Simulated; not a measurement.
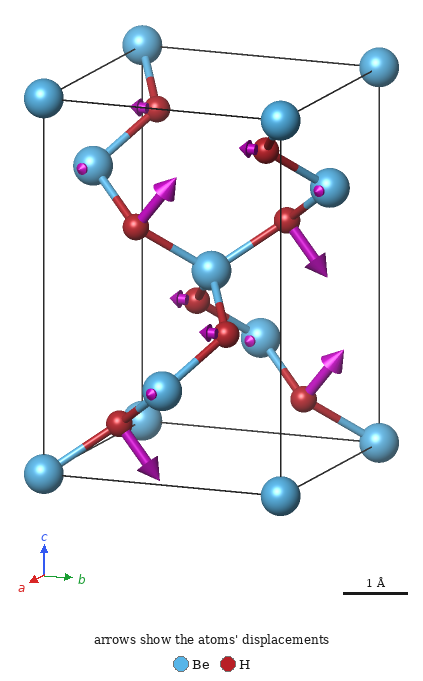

The lowest optical mode of crystalline BeH2 (a generated structure), space group I-42d (No. 122), at the zone centre. The purple arrows give the relative displacements of the atoms. A ball-and-stick model of the conventional cell (2 times the calculation's cell), seen slightly off an axis. Lengths and directions refer to the drawn axes.

Level of theory: DFT PBE, scalar-relativistic, plane waves, PAW.

The input:
```yaml
crystal:
  lattice:
    - [-2.0200998545, 2.0200998545, 3.0358960333]
    - [2.0200998545, -2.0200998545, 3.0358960333]
    - [2.0200998545, 2.0200998545, -3.0358960333]
  atoms:
    - { symbol: Be, position: [0.75, 0.25, 0.5] }
    - { symbol: Be, position: [0.0, 0.0, 0.0] }
    - { symbol: H, position: [0.0410067346, 0.125, 0.4160067346] }
    - { symbol: H, position: [0.375, 0.9589932654, 0.0839932654] }
    - { symbol: H, position: [0.875, 0.2910067346, 0.9160067346] }
    - { symbol: H, position: [0.7089932654, 0.625, 0.5839932654] }
basis:
  ecutwfc: 420
kpoints:
  mp_grid: { grid: [8, 8, 8] }
hamiltonian:
  xc: pbe
scf:
  occupations: { method: fixed }
output:
  eigenvalues: true
phonons:
  method: dfpt
  dielectric: true
  rigid_motions: translations
  eigenvectors: true
  qmesh: [4, 4, 4]
  temperatures: { t_max: 1000, t_step: 100 }
  qpath:
    path:
      - [[0.0, 0.0, 0.0], [0.0, 0.0, 0.5], [0.25, 0.25, 0.25], [0.0, 0.5, 0.0], [0.0, 0.0, 0.0], [0.5, 0.5, -0.5], [0.36069089, 0.63930911, -0.36069089]]
      - [[-0.36069089, 0.36069089, 0.36069089], [0.0, 0.0, 0.0]]
      - [[0.0, 0.0, 0.5], [-0.22138179, 0.22138179, 0.5]]
      - [[0.5, 0.5, -0.22138179], [0.5, 0.5, -0.5]]
    npoints: 8
```

Launched with:
```bash
dft run input.yaml --threads 4 --pin off --max-ram 8192MiB --backend cpu --events-out ev --progress --plain --runs-dir out
```

Frequencies are those without the non-analytic (LO–TO) term.

Is this crystal at a minimum with respect to the drawn distortion?

Yes: this softest mode has a real frequency, and so have all others here. That speaks for this wave vector alone: the rest of the zone isn't judged here. This is the E mode (doubly degenerate; one member of the set is drawn) at 387 cm⁻¹, the lowest optical level, infrared- and Raman-active by symmetry. It mainly bends the Be–H bonds; the kinetic energy is shared as H 87 %, Be 13 %. Its infrared intensity is 0.59 (D/Å)²/amu for the set.

Run time: the PBE phonon run behind this took 7.4 min of wall time on 4 threads of Intel Xeon Platinum 8259CL (Skylake/Cascade Lake), with a peak memory of 0.99 GiB. The host was shared, and the program was a development build.
